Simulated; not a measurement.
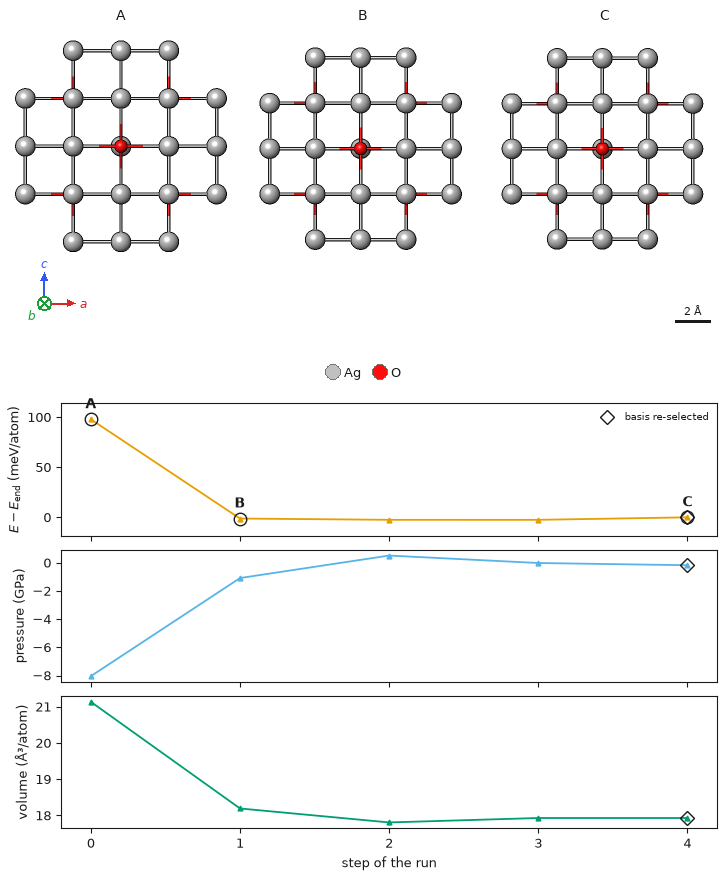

Frames of a relaxation of solid Ag₃O (a generated structure, set up in Im-3m) (coarse preliminary run), marked on the history of the run. A ball-and-stick model of the conventional cell (2 times the calculation's cell), seen along the b axis. Lengths and directions refer to the drawn axes.

Theory: DFT PBE, scalar-relativistic, plane waves, PAW. Settings: plane-wave cutoff 420 eV; k-point mesh 4 × 4 × 4; occupations gaussian; smearing width 0.1 eV; no spin polarisation; cell and atoms relaxed; force threshold 0.04 eV/Å; at most 70 steps.

Q: What happens along the run?

A: After 3 accepted moves (4 points after the start) the energy has fallen by 97.9 meV per atom. All forces vanish by symmetry, so only the cell relaxes. Pressure: −8.05 GPa at the start and −0.17 GPa at the end. At 1 point the geometry stayed and the basis and grid were re-selected for the new cell (energy shift of 2.5 meV per atom at most each time). The atoms keep their places relative to the cell (all moves are under 0.005 Å). Cell: a = b = c 5.530 → 5.235 Å (−5.3 %). Volume −15.2 %. Among the contacts that change: Ag–Ag 2.765 → 2.617 Å, Ag–O 2.765 → 2.617 Å. The space group stays Im-3m (No. 229). The run took 7.5 s on 1 thread of Arm Neoverse V2, on a shared host, peak memory 0.33 GiB. Energy changes below include the shifts from bases selected anew. From step 0 to 1: volume −13.9 %, energy −99.1 meV per atom. From step 1 to 4: volume −1.4 %, energy +1.2 meV per atom.
